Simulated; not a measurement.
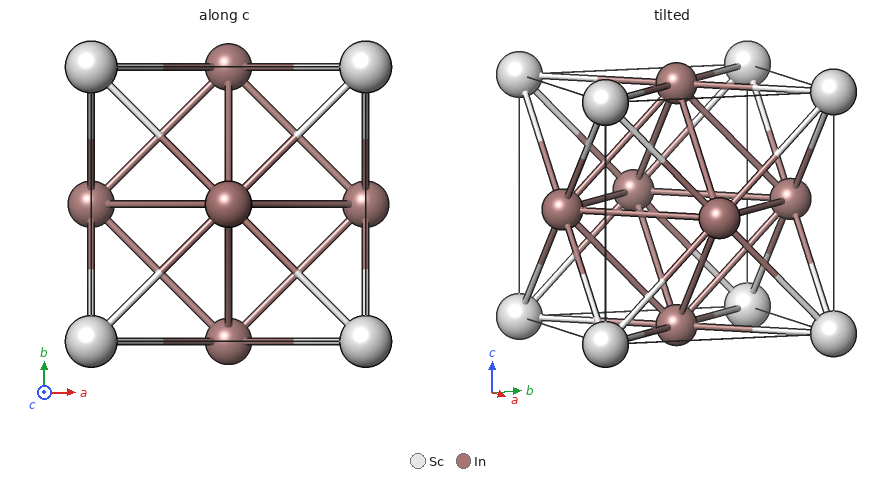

The crystal in a ball-and-stick representation, seen along the c axis and slightly off an axis. The edges of the conventional unit cell are marked.

ScIn₃, space group Pm-3m (No. 221), a = 4.46 Å, b = 4.46 Å, c = 4.46 Å, α = 90.00°, β = 90.00°, γ = 90.00°.

Theory: DFT PBE, scalar-relativistic, plane waves, PAW. Numerical settings: plane-wave cutoff 420 eV, an 8×8×8 mesh of k-points, Gaussian smearing of 0.05 eV, no spin polarisation.

Question: What is the electronic character?

Answer: A metal: bands cross the Fermi level.

Question: Would the cell expand or shrink if it could?

Answer: The computed pressure is 3.4 GPa (compressed: it would expand).

The cell started as a structure type known for this compound. Earlier steps of the study may have refined or changed the cell and positions. It was the input of a calculation with the program.

Timing: a run of the PBE single point behind this (4 atoms in its input) needed 0.51 s (wall time) on 8 threads of Intel Xeon 6975P-C (Granite Rapids), with a peak memory of 0.57 GiB. The host was shared with other jobs. The program was a development build.
